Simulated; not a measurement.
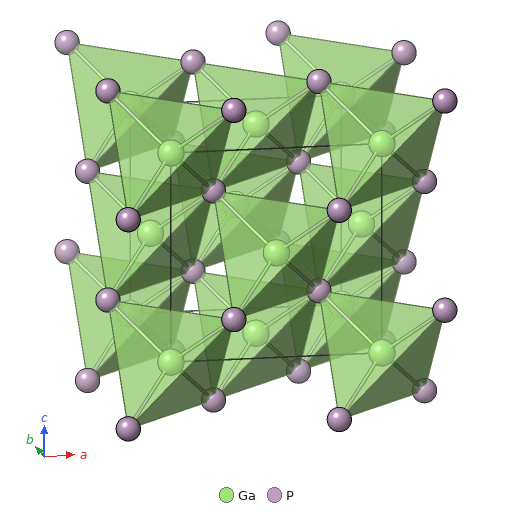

System: GaP, space group F-43m (No. 216) (cell built by us, not taken from a database). The picture shows the conventional cell.

Input of the run:
```
crystal:
  lattice:
    - [0.0, 2.7339, 2.7339]
    - [2.7339, 0.0, 2.7339]
    - [2.7339, 2.7339, 0.0]
  atoms:
    - { symbol: Ga, position: [0.0, 0.0, 0.0] }
    - { symbol: P, position: [0.25, 0.25, 0.25] }
basis:
  ecutwfc: 420
kpoints:
  mp_grid: { grid: [8, 8, 8] }
hamiltonian:
  xc: pbesol
scf:
  occupations: { method: fixed }
output:
  eigenvalues: true
phonons:
  method: dfpt
  dielectric: true
  rigid_motions: translations
  eigenvectors: true
```

Command:
```bash
dft run input.yaml --threads 1 --pin off --max-ram 1228MiB --backend cpu --events-out ev --progress --plain --runs-dir out
```

How it was computed, with an electronic-structure code: optical phonons of an insulator on the approach to the zone centre along x, y and z with the field of polar modes, imaginary frequencies are negative; plane waves with PAW datasets. Level: PBEsol, no spin polarisation.

- wave cutoff: 420 eV
- k mesh: 8×8×8
- occupations: fixed
- pressure: −1.3 GPa

Predict the polar optical modes, transverse and longitudinal, approaching the zone centre along x.

The transverse (TO, twofold) lines lie at 350.1 and the longitudinal (LO) ones at 382.6 cm⁻¹, the same along x, y and z by the cubic symmetry.

```
at  frequency (cm⁻¹)  degeneracy  dipole strength ((D/Å)²/amu)
 x             350.1           2                          9.82
 x             382.6           1                          4.91
```

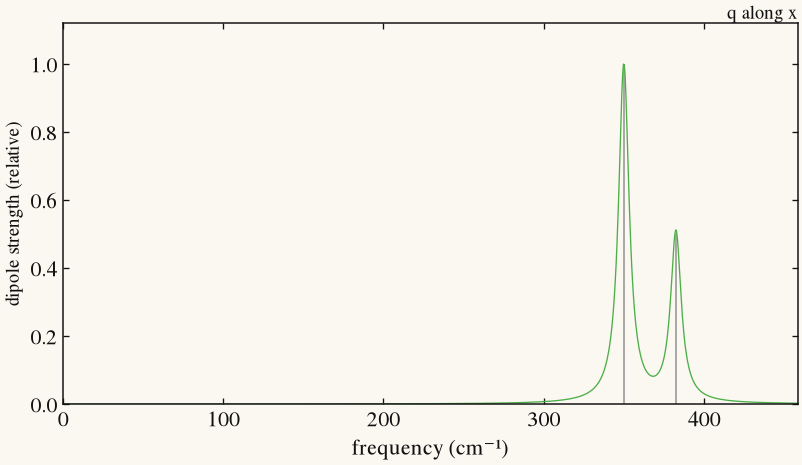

Lines are broadened by Lorentzians of 8 cm⁻¹ full width; the spectrum is scaled to its strongest line.

Note: response not fully shown to be converged on the k mesh.

Timing: the PBEsol phonon run behind this took 24 s (wall time) on one thread of Intel Xeon 6975P-C (Granite Rapids), with a peak memory of 0.6 GiB. The host was shared, so the time is rough. The program was a development build.
